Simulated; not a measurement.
System: rocksalt LiBr, space group Fm-3m, 2 atoms in the primitive cell. The cell is scaled uniformly. PBE, built-in PAW set, no spin polarisation, no spin-orbit coupling, 12×12×12 k mesh, 420 eV cutoff.

At a = 5.510 Å the direct gap is 4.92 eV (Γ).

### How does this gap move from a = 5.435 Å to a = 5.582 Å?

Γ falls by 0.34 eV. A straight line against ln V has a slope of −4.3 eV at Γ.

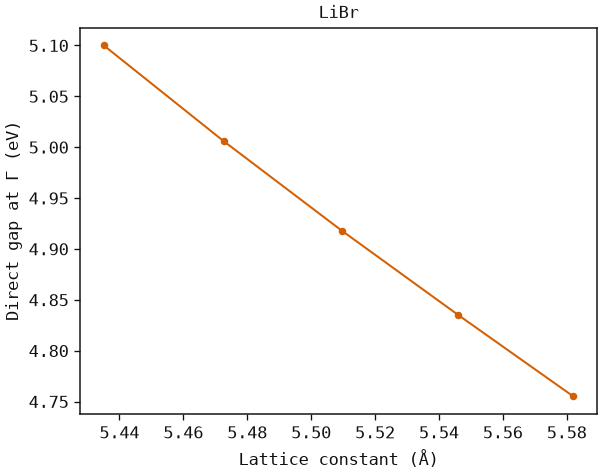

Direct gap at Γ.

```
       cell  Γ (eV)  pressure (GPa)
a = 5.435 Å    5.10             1.2
a = 5.473 Å    5.01             0.6
a = 5.510 Å    4.92             0.0
a = 5.546 Å    4.84            −0.5
a = 5.582 Å    4.75            −0.9
```

Spin-orbit coupling is left out, which matters for Br. LDA, GGA and most meta-GGA functionals understate gaps.

Cost: 5 timed runs behind this (inputs of 2 atoms) took 2 to 11 s of wall time each (median 2.1 s), on one thread (processor not recorded). The program was a development build.
